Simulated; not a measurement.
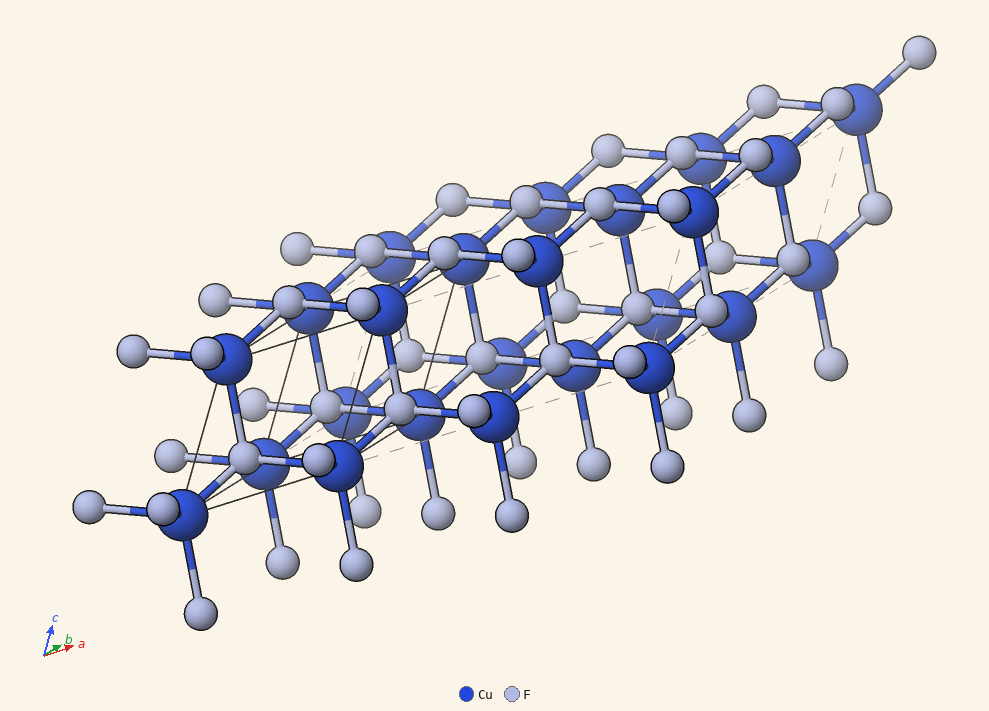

Crystal structure, ball-and-stick style, seen from a general direction. Shown are 3×2×1 repeats of the simulation cell, one of them outlined in solid lines. Some neighbours outside the box are added.

Input deck:
```yaml
crystal:
  lattice:
    - [0.0976865177, 2.4756601737, 2.4756601737]
    - [2.4756601737, 0.0976865177, 2.4756601737]
    - [2.4756601737, 2.4756601737, 0.0976865177]
  atoms:
    - { symbol: Cu, position: [0.013520458, 0.013520458, 0.013520458] }
    - { symbol: F, position: [0.236479542, 0.236479542, 0.236479542] }
kpoints:
  mp_grid: { grid: [6, 6, 6] }
  band_path:
    path:
      - [0.0, 0.0, 0.0]
      - [-0.5, -0.5, 0.0]
      - [-0.375, -0.375, 0.25]
      - [-0.375, 0.0, 0.375]
      - [0.0, 0.0, 0.5]
      - [-0.5, -0.25, 0.25]
      - [-0.15, -0.15, 0.0]
    npoints: 1
hamiltonian:
  xc: hse06
scf:
  occupations: { method: fixed }
  n_extra_bands: 4
output:
  forces: true
  stress: true
  eigenvalues: true
```
Run as:
```sh
dft run input.yaml --threads 2 --pin off --max-ram 2211MiB --backend cpu --events-out ev --progress --plain --runs-dir out
```

The calculation: DFT, HSE06, plane waves, PAW, with 420 eV cutoff, 6×6×6 k-mesh, no spin polarisation.

> What is the electronic character?

A semiconductor at this level, with a gap of 1.06 eV, indirect; the smallest direct gap is 1.27 eV.

> Would the cell expand or shrink if it could?

The computed pressure is 0.5 GPa (compressed: it would expand). The stress isn't hydrostatic: its largest component is 1.7 GPa in size.

Provenance: a structure type filled with these elements by a generator (whether the compound takes this form wasn't checked). The cell was then strained or its atoms displaced on purpose. The program was used for an electronic-structure calculation on it.

Run time: the HSE06 single point behind this (2 atoms in its input) took 2.9 min of wall time on 2 threads (processor not recorded). The program was a development build.
